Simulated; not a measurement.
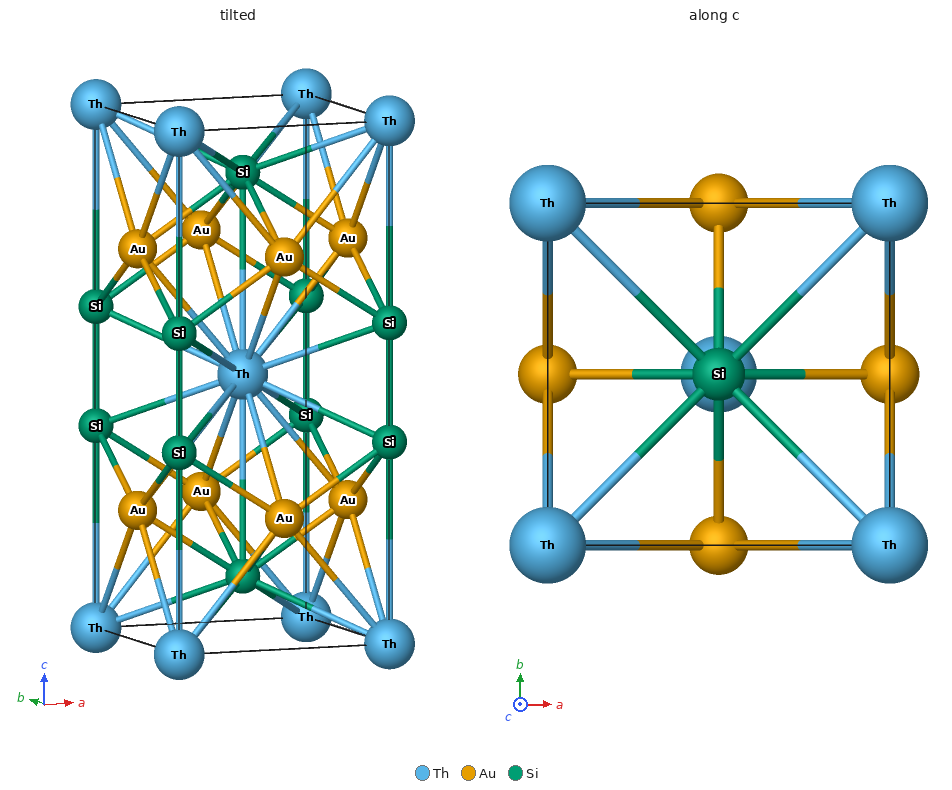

The crystal in a ball-and-stick representation, seen slightly off an axis and along the c axis. The frame is the conventional unit cell; atoms at its boundary are shown with their periodic copies.

ThSi₂Au₂, ThCr₂Si₂ type, space group I4/mmm (No. 139), a = 4.364 Å, b = 4.364 Å, c = 10.176 Å, α = 90.00°, β = 90.00°, γ = 90.00°. Starting structure: a structure type known for this compound. Earlier steps of the study may have refined or changed the cell and positions. It went into a calculation with the program.

This one geometry was computed with an electronic-structure code (DFT, plane waves, PAW) at five levels of theory: PBEsol, PBE, PBE with spin-orbit coupling, LDA and r2SCAN.

Question: Which level gives the highest pressure at this volume, and what does that say about its equilibrium volume?

Answer: Highest: PBE (0.0 GPa), which points to the largest equilibrium volume. Lowest, with the smallest volume: LDA (-7.3 GPa). Levels within 0.5 GPa of each other can't be told apart.

Question: How does the band gap change with the level of theory?

Answer: All levels give a metal.

Question: Collect the results in a table.

Answer:
| level | cutoff (eV) | k-mesh of the run's cell | gap (eV) | pressure (GPa) |
| --- | --- | --- | --- | --- |
| PBEsol | 420 | 10×10×10 | metal | -4.8 |
| PBE | 420 | 10×10×10 | metal | 0.0 |
| PBE with spin-orbit coupling | 420 | 10×10×10 | metal | -0.8 |
| LDA | 420 | 10×10×10 | metal | -7.3 |
| r2SCAN | 500 | 10×10×10 | metal | -1.7 |

Gaps are taken on the k-mesh, the band path or extra points of each run.

Wall time of the runs with 5 atoms in the input: PBEsol single point, 5.2 s; LDA single point, 5.2 s; r2SCAN single point, 13 s; PBE single point, 30 s; PBE single point with spin-orbit coupling, 54 s. They ran on 4 threads of Arm Neoverse V2. Launch command: `dft run input.yaml --threads 4 --pin off --max-ram 8192MiB --backend cpu --events-out ev --progress --plain --runs-dir out`. This isn't a like-for-like benchmark. The hosts were shared, and the program was a development build.
